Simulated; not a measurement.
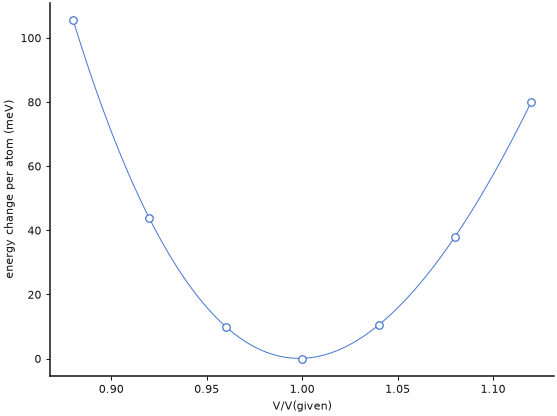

The figure shows the energy change per atom against V/V(given).

Calculation: plane-wave DFT, scalar-relativistic PAW made under PBE with cores redone for the functional, no dispersion; the given relaxed cell is scaled uniformly, energy at zero smearing counts from the unscaled cell, pressure at the given Fermi-Dirac smearing is positive in compression. Level: PBE, spin-polarised.

Question: For which of these solids was it computed?
A. Zr, Im-3m (No. 229), 22.8 Å³/atom
B. Sc, P6_3/mmc (No. 194), 24.6 Å³/atom
C. Ru, P6/mmm (No. 191), 14.1 Å³/atom

Answer: A, Zr: energy change per atom from 0 meV to 106 meV, V0 22.81 Å³/atom, B0 88.9 GPa. The others give: Ru, energy change per atom from 0 meV to 237 meV, V0 14.1 Å³/atom, B0 294 GPa; Sc, energy change per atom from 0.00 meV to 71.44 meV, V0 24.62 Å³/atom, B0 53.8 GPa.

Run times: 21 timed runs behind this (PBE equation of state) took 3.2 to 23 s of wall time each (median 7.2 s), on 2 to 4 threads of Arm Neoverse V1 (where recorded). Some hosts were shared with other jobs. The program was a development build.
